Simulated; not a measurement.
**HfS2: density, localisation and related maps**

```yaml
crystal:
  lattice:
    - [3.46896, 0.00000, 0.00000]
    - [-1.73448, 3.00421, 0.00000]
    - [0.00000, 0.00000, 5.30260]
  atoms:
    - { symbol: Hf, position: [0.00000, 0.00000, 0.00000] }
    - { symbol: S, position: [0.33333, 0.66667, 0.27919] }
    - { symbol: S, position: [0.66667, 0.33333, 0.72081] }
```

Space group P-3m1; a generated structure, not necessarily the stable one; computed pressure about 10 GPa in this cell.

The calculation used DFT PBE+D3(BJ), scalar-relativistic, plane waves, PAW.

In a PAW calculation such maps are meaningful between the atoms, not at the nuclei.

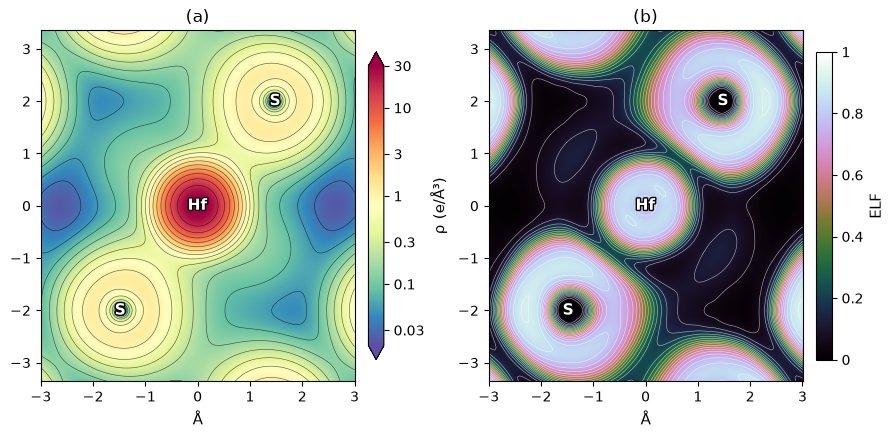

Figure 1. (a) valence charge density (pseudo); (b) electron localisation function on the (110) plane of the conventional cell.

What does the map show?

- The section cuts through Hf and S sites.
- Hf–S (2.49 Å): ρ is about 0.5 e/Å³ halfway; the ELF peaks at about 0.85 in the valence shell of S, 0.8 Å from its nucleus, and is about 0.35 at the midpoint.
- Between the atoms the lowest density in this plane is 0.02 e/Å³.
- The features right at Hf lie inside the PAW spheres, where the map follows smoothed inner orbitals and isn't to be read closely.

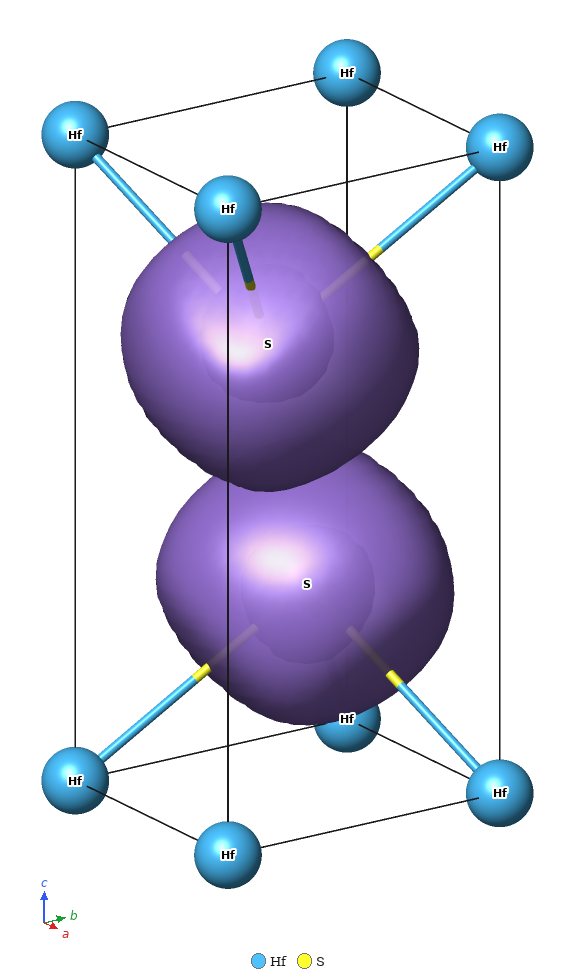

Figure 2. Isosurface of the ELF at 0.7 (purple), seen slightly off an axis. Only the valence region is drawn (cores and ρ < 0.01 e/Å³ removed). Sticks mark near contacts.

Where are the electrons localised?

At this value the surface marks out two regions wrapped around S (the valence shell of each), counted in one cell of 3 atoms. Regions shared between cells count once.

Does the calculation make it a metal, or give it a gap?

It is metallic or semimetallic at this level of theory: no gap opens.

Run time: a run of the PBE+D3(BJ) cell relaxation behind this (3 atoms in its input) took 48 s (wall time) on 3 threads of Arm Neoverse N1, with a peak memory of 0.51 GiB. Launch command: `dft run input.yaml --threads 3 --pin off --max-ram 8192MiB --backend cpu --events-out ev --progress --plain --runs-dir out`. The host was shared, and the program was a development build.
